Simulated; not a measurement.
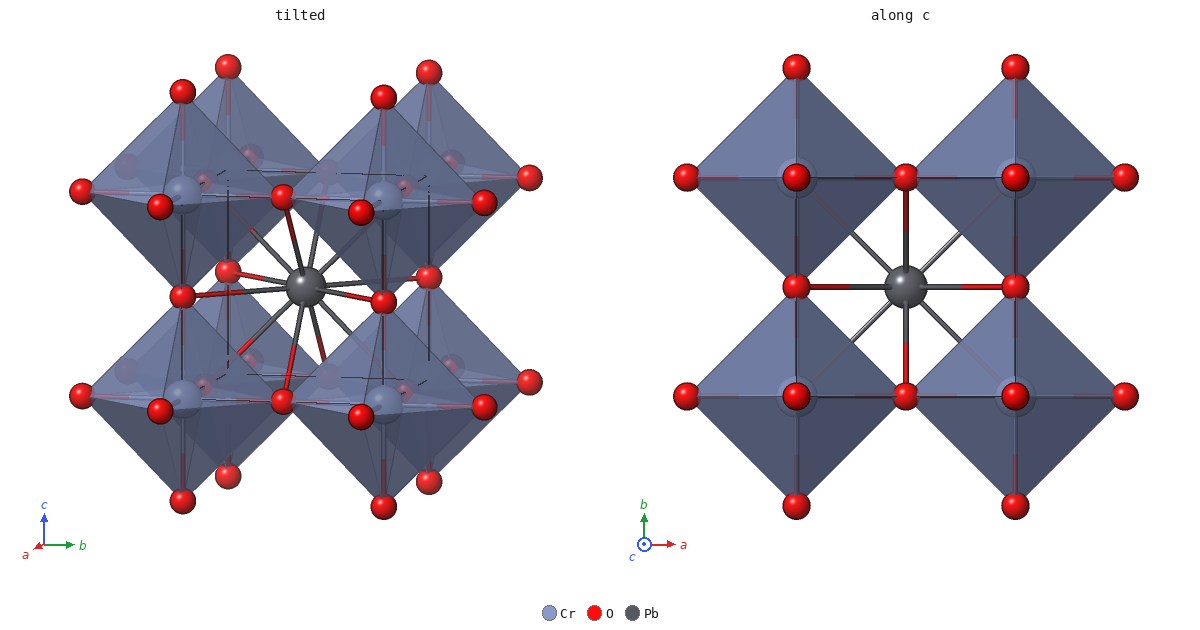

Polyhedral representation of a periodic structure, projected slightly off an axis and along the c axis. Thin lines show the conventional unit cell, with boundary atoms drawn in all their periodic places. A few atoms beyond the faces are included. Cell: a = 3.90 Å, b = 3.90 Å, c = 3.90 Å, α = 90.00°, β = 90.00°, γ = 90.00°.

Note that this is a generated cell, made by putting these elements into a known structure type (the compound may or may not exist in this form), and that it hasn't been relaxed. It went into a calculation with the program.

**In words:**

Chemical formula CrPbO3. Space group Pm-3m (No. 221), lattice primitive cubic. Prototype: cubic perovskite. It has 5 atoms to the cell (1 Cr, 1 Pb, 3 O). Numbers of contacts at bonding distance: Cr 6, Pb 12 and O 6.

Run with an electronic-structure code, DFT, PAW plane waves, r2SCAN and these settings: wavefunction cutoff 500 eV, k-points about 0.27 Å⁻¹ apart, Fermi-Dirac smearing of 0.1 eV, collinear spins.

**Which atoms carry magnetic moments in this run, and how do they order?**

The state reached is ferromagnetic. Sizes: Cr 1.9 μB; net moment 4.0 μB in the run's cell of 10 atoms.

**Does it come out as a metal, or with a gap?**

No gap: in this calculation bands cross the Fermi level.

**What charge does Bader's analysis assign to each element?**

Cr +2.03 e; Pb +1.49 e; O -1.18 e.

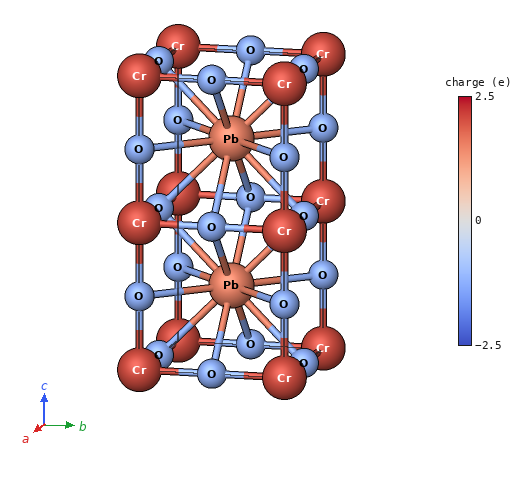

The atoms coloured by those charges. The run's cell of 10 atoms is drawn, so axes and origin can differ from the first picture.

**Is the structure in equilibrium?**

No. All forces vanish to within 0.01 eV/Å. The pressure is -6.5 GPa, so the cell would contract.

The run behind this (10 atoms in its input) took 73 s (wall time) on 2 threads (processor not recorded). The program was a development build.
